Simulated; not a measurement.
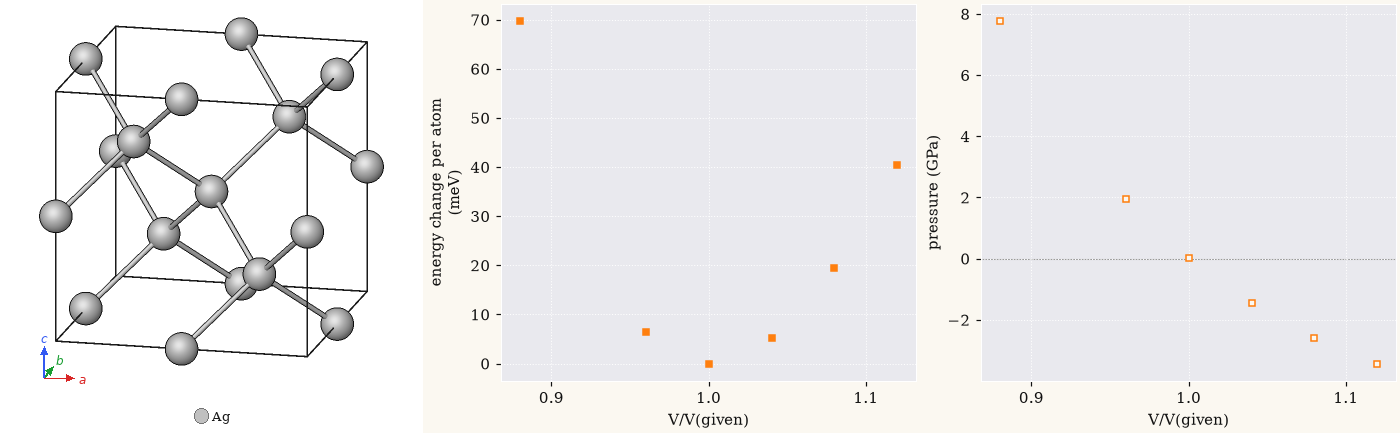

The picture above shows the energy change per atom and pressure against V/V(given) for Ag, space group Fd-3m (No. 227). The conventional cell is drawn beside the plot.

Cell as given: a = 4.268 Å, b = 4.268 Å, c = 4.268 Å, α = 60.00°, β = 60.00°, γ = 60.00°; 2 atoms.

Computed with an electronic-structure code: plane-wave DFT, scalar-relativistic PAW made under PBE with cores redone for the functional, no dispersion; the given relaxed cell is scaled uniformly, energy at zero smearing counts from the unscaled cell, pressure at the given Fermi-Dirac smearing is positive in compression. Level: PBEsol, no spin polarisation.

- wave cutoff: 420 eV
- smearing width: 0.1 eV
- k mesh: 10×10×10

V(given) is 27.49 Å³/atom.

The point at V/V(given) 0.92 is left out of the plot. What does the calculation give there?

| V/V(given) | energy change per atom (meV) | pressure (GPa) |
| --- | --- | --- |
| 0.92 | 28.12 | 4.48 |

Run times: 7 timed runs behind this (PBEsol equation of state; inputs of 2 atoms) needed 1.1 to 2 s of wall time each (median 1.6 s), on 2 threads (processor not recorded). The program was a development build.
